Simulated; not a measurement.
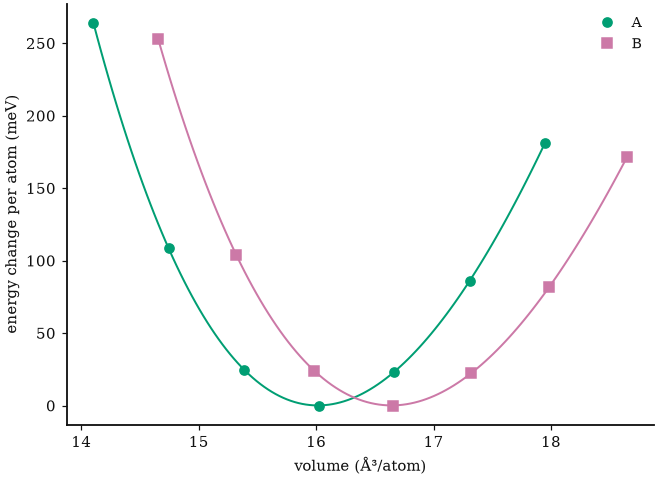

The figure compares two calculations of the energy against volume, each curve from its own zero. The first is for W, space group P6_3/mmc (No. 194).

The cell holds 4 atoms.

Computed with an electronic-structure code: plane-wave DFT, scalar-relativistic PAW made under PBE with cores redone for the functional, no dispersion; the given relaxed cell is scaled uniformly, energy at zero smearing counts from the unscaled cell, pressure at the given Fermi-Dirac smearing is positive in compression. Level: PBEsol, no spin polarisation.

wave cutoff 420 eV; smearing width 0.1 eV; k mesh 15×15×4.

In the second, the level changes from PBEsol to revPBE, each curve being scaled from that level's own relaxed cell.

**Which of A and B is the second calculation, and what did the change do?**

B. The equilibrium volume rises from 16.01 to 16.64 Å³/atom (+3.9 %) and the bulk modulus falls from 300 to 275 GPa (−8.3 %).

V0 and the bulk modulus come from third-order Birch–Murnaghan fits.

Run times: 14 timed runs behind this (inputs of 4 atoms) needed 1.8 to 4.7 s of wall time each (median 2.8 s), on 2 threads of Arm Neoverse V2 or Intel Xeon 6975P-C (Granite Rapids). The hosts were shared, and the program was a development build.
